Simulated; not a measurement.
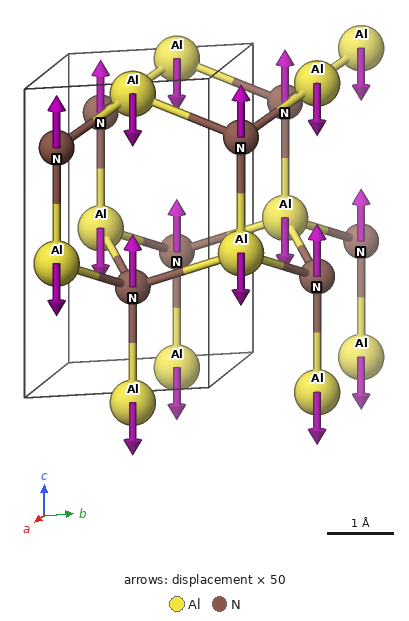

A relaxation of solid AlN (built on the wurtzite type). The starting structure is drawn; purple arrows show the displacements (the part carried along by the change of the cell is left out), magnified 50 times.

A ball-and-stick model of the cell of the calculation, repeated 2 × 2 × 1 with one cell outlined, seen slightly off an axis.

The calculation used DFT, PBE, plane waves, PAW. Set-up: plane-wave cutoff 420 eV; k-point mesh 12 × 12 × 6; occupations fermi dirac; smearing width 0.02 eV; no spin polarisation; cell and atoms relaxed; force threshold 0.005 eV/Å.

Question: Describe the change and its energy.

Answer: After 7 accepted moves (9 points after the start) the energy has fallen by 1.009 eV per cell of the calculation. The largest force component goes from 0.29 to under 0.0001 eV/Å. The pressure goes from 51.38 to 0.01 GPa. The SCF was repeated twice at an unchanged geometry on a basis and grid sized afresh for the cell, which shifted the energy by 54.5 meV per cell of the calculation at most. The largest moves relative to the cell, 0.016 Å, are those of Al and N atoms. By element the largest moves are Al 0.016 Å, N 0.016 Å. The drawn cell changes as follows: a = b 2.925 → 3.130 Å (+7.0 %), c 4.777 → 5.018 Å (+5.0 %); the volume changes by +20.3 %. Some distances before and after: Al–N 1.791 → 1.915 Å. The space group stays P6_3mc (No. 186).

The PBE relaxation behind this (4 atoms in its input) needed 14 s of wall time on 4 threads of Intel Xeon Platinum 8259CL (Skylake/Cascade Lake), with a peak memory of 0.44 GiB. Launch command: `dft run input.yaml --threads 4 --pin off --max-ram 7372MiB --backend cpu --events-out ev --progress --plain --runs-dir out`. The host was shared, and the program was a development build.
